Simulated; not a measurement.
MgZnO2

The calculation's input:

```
crystal:
  lattice:
    - [3.8936232366, 0.0, 0.0]
    - [0.0, 3.8936232366, 0.0]
    - [0.0, 0.0, 2.920021313]
  atoms:
    - { symbol: Mg, position: [0.5, 0.5, 0.5] }
    - { symbol: Zn, position: [0.0, 0.0, 0.0] }
    - { symbol: O, position: [0.5, 0.0, 0.0] }
    - { symbol: O, position: [0.0, 0.5, 0.0] }
basis:
  ecutwfc: 420
kpoints:
  mp_grid: { grid: [12, 12, 16] }
hamiltonian:
  xc: pbe
scf:
  occupations: { method: gaussian, width: 0.1 }
output:
  forces: true
  stress: true
  eigenvalues: true
  write_density: true
  write_potential: true
  elf: true
  volumetric_format: npy
relax:
  adjacent_minimum: "off"
  f_tol: 0.01
  max_steps: 80
  cell: { stress_tol: 0.05 }
```

Run with:

```sh
dft run input.yaml --threads 1 --pin off --max-ram 2048MiB --backend cpu --events-out ev --progress --plain --runs-dir out
```

Below, planes, directions and counts refer to the conventional cell (a = 3.89 Å, b = 3.89 Å, c = 2.92 Å, α = 90.00°, β = 90.00°, γ = 90.00°).

The fields are those of the run's last geometry, not of the input's.

Space group P4/mmm; a structure generated by program, which may or may not match a known phase.

Method: DFT PBE, scalar-relativistic, plane waves, PAW.

What can the converged valence pseudo-density and electron localisation function tell about the bonding?

Answer. Zn–O (1.95 Å): ρ at the midpoint is about 0.65 e/Å³; the ELF peaks at about 0.80 in the valence shell of O, 0.6 Å from its nucleus, and is about 0.25 at the midpoint (no localised pair shows between them).
Mg–O (2.43 Å): ρ is about 0.18 e/Å³ halfway; the ELF peaks at about 0.85 in the valence shell of O, 0.6 Å from its nucleus, and is about 0.30 at the midpoint.

Metal or insulator at this level of theory?

Answer. It has no gap at the Fermi level at this level of theory.

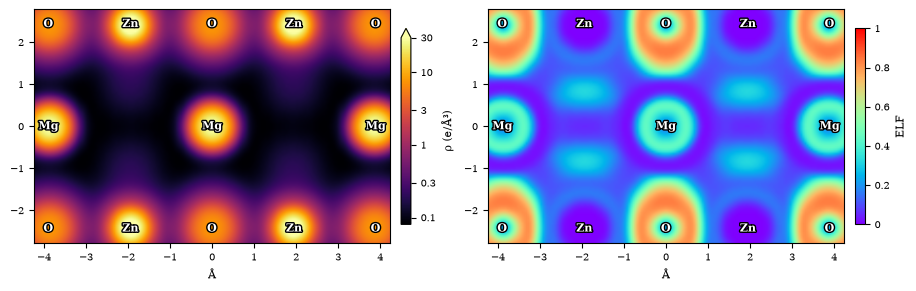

Computed valence pseudo-density and electron localisation function on the (011) plane of the conventional cell, in this order. 

Time and hardware: the PBE cell relaxation behind this (4 atoms in its input) took 29 s of wall time on one thread of Arm Neoverse V2, with a peak memory of 0.47 GiB. The host was shared with other jobs. The program was a development build.
